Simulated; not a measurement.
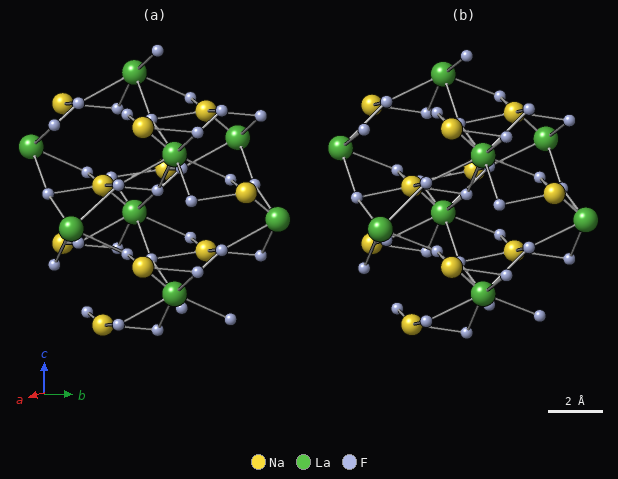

The structure of a crystal of NaLaF₄ (built on the BPO4-82 type type) before (left) and after (right) a relaxation, at one scale.

The picture is a ball-and-stick view of the atoms within 5.8 Å of the atom that moves most (axes of the conventional cell (2 times the calculation's cell)), seen slightly off an axis. Lengths and directions refer to the drawn axes.

Computed with an electronic-structure code, DFT, r2SCAN+rVV10, plane waves, PAW. Settings: plane-wave cutoff 500 eV; k-point mesh 6 × 6 × 6; occupations fermi dirac; smearing width 0.03 eV; no spin polarisation; cell and atoms relaxed; force threshold 0.01 eV/Å; at most 120 steps.

### What changed between the two?

After 6 accepted moves (7 points after the start) the energy has fallen by 2.7 meV per atom. Largest force component: 0.066 eV/Å at the start, 0.00025 eV/Å at the end. Pressure: 0.30 GPa at the start and 0.01 GPa at the end. The SCF was repeated once at an unchanged geometry on a basis and grid sized afresh for the cell, which shifted the energy by 0.2 meV per atom at most. The largest moves relative to the cell, 0.12 Å, are those of F atoms. Na and La stay in place. The drawn cell changes as follows: a = b 5.815 → 5.782 Å (−0.6 %), c 5.220 → 5.173 Å (−0.9 %); the volume changes by −2.0 %. Some distances before and after: F–La 2.427 → 2.455 Å, F–La 2.485 → 2.461 Å, La–Na 3.187 → 3.167 Å, F–Na 2.130 → 2.141 Å. Among the angles between lasting bonds that change: F–Na–F 166.4° → 160.4°, La–F–La 165.0° → 159.6°. The space group stays I-4 (No. 82). Cost: 110 s on 2 threads of Arm Neoverse V1, with other jobs on the host, peak memory 0.67 GiB.
